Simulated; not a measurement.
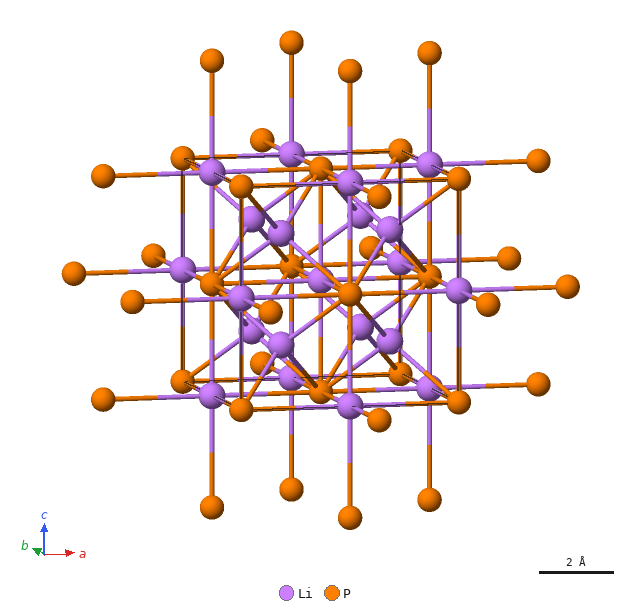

Ball-and-stick model, viewed slightly off an axis. The lines enclose the conventional unit cell; boundary atoms appear with their images. Some neighbours outside the box are added.

Li₃P, D0₃ (BiF₃ or Fe₃Al type), space group Fm-3m (No. 225), a = 6.109 Å, b = 6.109 Å, c = 6.109 Å, α = 90.00°, β = 90.00°, γ = 90.00°. The initial geometry was a structure type filled with these elements by a generator (whether the compound takes this form wasn't checked). The cell was then strained or its atoms displaced on purpose. It was the input of a calculation with the program.

This one geometry was computed with an electronic-structure code (DFT, plane waves, PAW) at three levels of theory: PBE, HSE06 and r2SCAN. It was relaxed with r2SCAN and then strained.

How does the band gap change with the level of theory?

Answer. PBE: a gap of 1.41 eV, indirect; r2SCAN: a gap of 1.83 eV, indirect; HSE06: a gap of 2.03 eV, indirect.

Collect the results in a table.

Answer.
| level | cutoff (eV) | k-mesh of the run's cell | gap (eV) | pressure (GPa) |
| --- | --- | --- | --- | --- |
| PBE | 420 | 8×8×8 | 1.41 | -3.3 |
| HSE06 | 420 | 6×6×6 | 2.03 | -4.0 |
| r2SCAN | 500 | 8×8×8 | 1.83 | -3.5 |

Gaps are taken on the k-mesh, the band path or extra points of each run.

Wall-clock times with 4 atoms in the input: PBE single point, 0.83 s; r2SCAN single point, 2.2 s; HSE06 single point, 50 s. They ran on 2 threads (processor not recorded). This isn't a like-for-like benchmark. The program was a development build.
